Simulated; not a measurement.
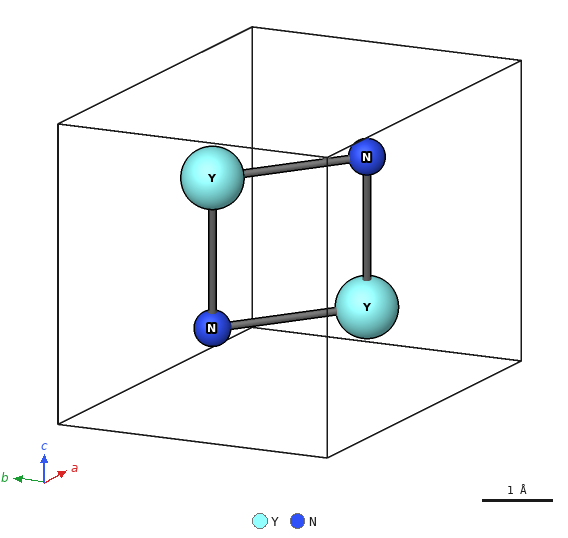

An orthographic ball-and-stick view of the structure, from a general direction. Thin lines show the conventional unit cell, with boundary atoms drawn in all their periodic places.

YN, space group P6_3/mmc (No. 194), a = 3.98 Å, b = 3.98 Å, c = 4.93 Å, α = 90.00°, β = 90.00°, γ = 120.00°.

Method used: unnamed code, DFT, r2SCAN with spin-orbit coupling, plane waves, PAW. It ran with a cutoff energy of 500 eV, a 12×12×6 k-point grid, Fermi-Dirac smearing of 0.02 eV, no moments seeded, so the run stays non-magnetic, spinor wavefunctions.

Does it come out as a metal, or with a gap?

A semiconductor at this level, with a gap of 1.12 eV, indirect; the smallest direct gap is 1.30 eV.

What pressure does the calculation give for this cell?

The computed pressure is 2.0 GPa (compressed: it would expand). The stress isn't hydrostatic: its largest component is 3.0 GPa in size.

Its origin is a structure type filled with these elements by a generator (whether the compound takes this form wasn't checked). The cell was then strained or its atoms displaced on purpose. A calculation with the program used it as input.

The run behind this (4 atoms in its input) took 18 s on one NVIDIA H100 GPU, with 2 threads of AMD EPYC 7R13 (Zen 3). The host was shared, and the program was a development build.
